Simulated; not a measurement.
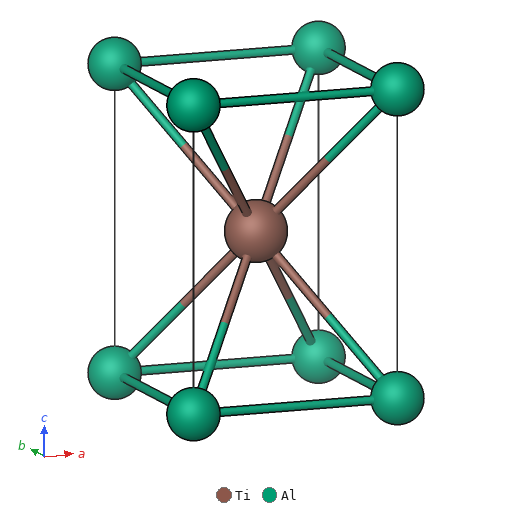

System: TiAl, space group P4/mmm (No. 123) (cell built by us, not taken from a database). The picture shows the cell.

Starting cell:
```xyz
2
Lattice="2.8254 0.0000 0.0000 0.0000 2.8254 0.0000 0.0000 0.0000 4.0764" Properties=species:S:1:pos:R:3 pbc="T T T"
Ti    1.4127    1.4127    2.0382
Al    0.0000    0.0000    0.0000
```

Calculation: elastic stress-strain coefficients at zero temperature from small strains of the given cell, Voigt order xx yy zz yz xz xy, Cartesian axes of the cell vectors; plane waves with PAW datasets, Γ-centred k mesh. Level: PBE, no spin polarisation.

wave cutoff 420 eV; k mesh 20×20×14; occupations Fermi–Dirac; smearing width 0.15 eV; ions relaxed; strain amplitude 0.005.

Predict the Young's modulus as a function of direction in the xy, xz and yz planes.

Over all directions E runs from 107 to 220 GPa, a ratio of 2.1. E is 152 GPa along x, 152 GPa along y and 109 GPa along z, and 172 GPa along the body diagonal x + y + z. The Hill averages are K = 112 GPa and G = 68 GPa, Poisson's ratio 0.25; K/G = 1.66.

Stiffness matrix C (GPa), Voigt order:
```tsv
	xx	yy	zz	yz	xz	xy
xx	196.2	56.4	84.9	0.0	0.0	0.0
yy	56.4	196.2	84.9	0.0	0.0	0.0
zz	84.9	84.9	166.3	0.0	0.0	0.0
yz	0.0	0.0	0.0	110.0	0.0	0.0
xz	0.0	0.0	0.0	0.0	110.0	0.0
xy	0.0	0.0	0.0	0.0	0.0	39.6
```

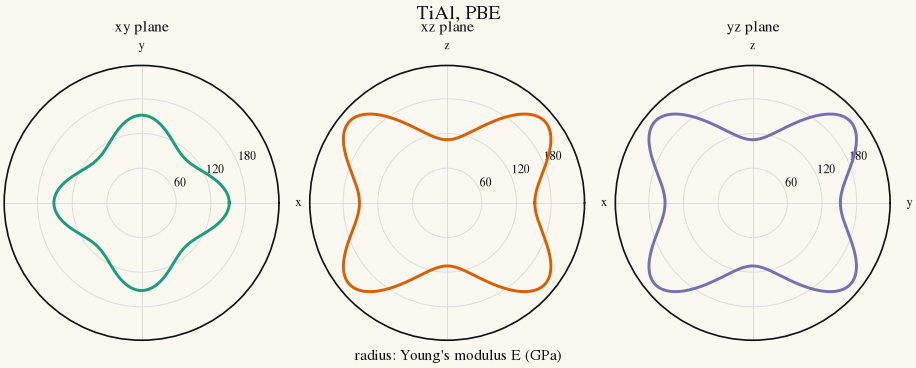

Keep in mind: metal sensitive to the k mesh.

The PBE elastic-constant run behind this (2 atoms in its input) took 4.3 min (wall time) on one thread of Intel Xeon Platinum 8488C (Sapphire Rapids), with a peak memory of 0.95 GiB. Command: `dft run input.yaml --threads 1 --pin off --max-ram 2560MiB --backend cpu --events-out ev --progress --plain --runs-dir out`. The host was shared, so the time is rough. The program was a development build.
